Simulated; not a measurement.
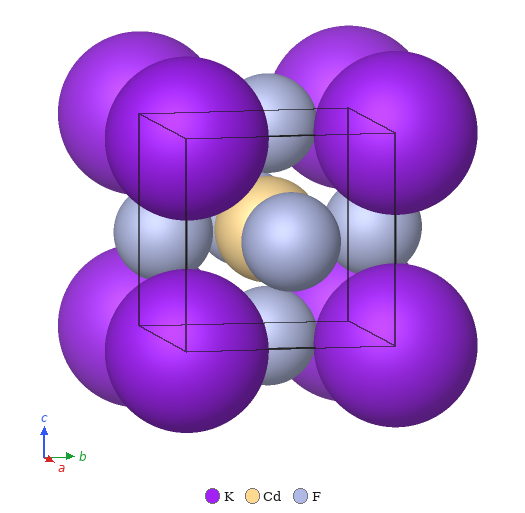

Space-filling representation of a periodic structure, projected slightly off an axis. The conventional unit cell is drawn as a box.

KCdF$_{3}$, cubic perovskite, space group Pm-3m (No. 221), a = 4.386 Å, b = 4.386 Å, c = 4.386 Å, α = 90.00°, β = 90.00°, γ = 90.00°. Its origin is a structure type filled with these elements by a generator (whether the compound takes this form wasn't checked). Earlier steps of the study may have refined or changed the cell and positions. An electronic-structure calculation with the program was run on it.

This one geometry was computed with an electronic-structure code (DFT, plane waves, PAW) at three levels of theory: HSE06, r2SCAN and PBE. It was relaxed beforehand with r2SCAN.

> Which level gives the highest pressure at this volume, and what does that say about its equilibrium volume?

Highest: PBE (3.1 GPa), which points to the largest equilibrium volume. Lowest, with the smallest volume: r2SCAN (0.0 GPa). Levels within 0.5 GPa of each other can't be told apart.

> How does the band gap change with the level of theory?

PBE: a gap of 3.12 eV, indirect; r2SCAN: a gap of 3.84 eV, indirect; HSE06: a gap of 5.11 eV, indirect.

> Collect the results in a table.

| level | cutoff (eV) | k-mesh of the run's cell | gap (eV) | pressure (GPa) |
| --- | --- | --- | --- | --- |
| HSE06 | 420 | 4×4×4 | 5.11 | 1.2 |
| r2SCAN | 500 | 6×6×6 | 3.84 | 0.0 |
| PBE | 420 | 6×6×6 | 3.12 | 3.1 |

Gaps are taken on the k-mesh or band path of each run.

Wall time of the runs with 5 atoms in the input: PBE single point, 8.9 s; r2SCAN single point, 19 s; HSE06 single point, 4.5 min. They ran on 2 threads (processor not recorded). The times give a sense of scale, and aren't a controlled comparison. The program was a development build.
